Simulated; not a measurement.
Given this structure, the geometry relaxed with DFT, PBE, plane waves (420 eV) with PAW, scalar-relativistic; the starting structure was generated, so it need not be a known form of this composition, written in its standard cell:

```cif
data_structure
_symmetry_space_group_name_H-M 'P6/mmm'
_symmetry_Int_Tables_number 191
_cell_length_a 4.1262
_cell_length_b 4.1262
_cell_length_c 2.4784
_cell_angle_alpha 90.000
_cell_angle_beta 90.000
_cell_angle_gamma 120.000
_cell_volume 36.54
loop_
_atom_site_label
_atom_site_type_symbol
_atom_site_symmetry_multiplicity
_atom_site_Wyckoff_symbol
_atom_site_fract_x
_atom_site_fract_y
_atom_site_fract_z
_atom_site_occupancy
Cu1 Cu 1 a 0.00000 0.00000 0.00000 1
Cu2 Cu 2 d 0.33333 0.66667 0.50000 1
```

### What does the kinematic electron diffraction pattern along [100] look like at 200 kV (B = 0.5 Å²)?

The spots form a rectangular net whose two shortest vectors correspond to d = 3.57 Å and 2.48 Å, 90.0° apart. They are 0 1 0 (itself too weak to see) and 0 0 1. The pattern has symmetry 2mm. Reflections such as 0 1 0, 0 2 0, 0 1 -2 are allowed by the space group alone, but for these atoms absent or too weak to see.

Strongest reflections with d > 0.88 Å, one of each family (|F|² from tabulated Gaussian fits of the electron scattering factors, times a small damping for the curvature of the Ewald sphere):

```json
{"hkl": "0 1 1", "d (Å)": "2.037", "I (strongest = 100)": "100"}
{"hkl": "0 0 2", "d (Å)": "1.239", "I (strongest = 100)": "86"}
{"hkl": "0 3 0", "d (Å)": "1.191", "I (strongest = 100)": "78"}
{"hkl": "0 2 1", "d (Å)": "1.449", "I (strongest = 100)": "54"}
{"hkl": "0 0 1", "d (Å)": "2.478", "I (strongest = 100)": "33"}
{"hkl": "0 3 1", "d (Å)": "1.074", "I (strongest = 100)": "7"}
```

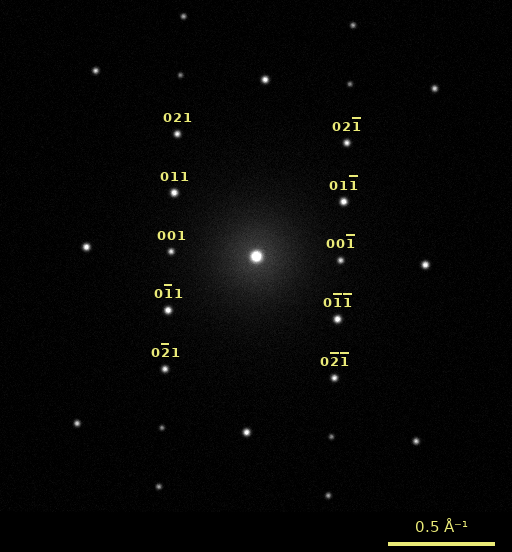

Calculated pattern, seen from the source side with [100] pointing towards the source.

Run time: the PBE relaxation behind this (3 atoms in its input) took 42 s on one thread (processor not recorded). The program was a development build.
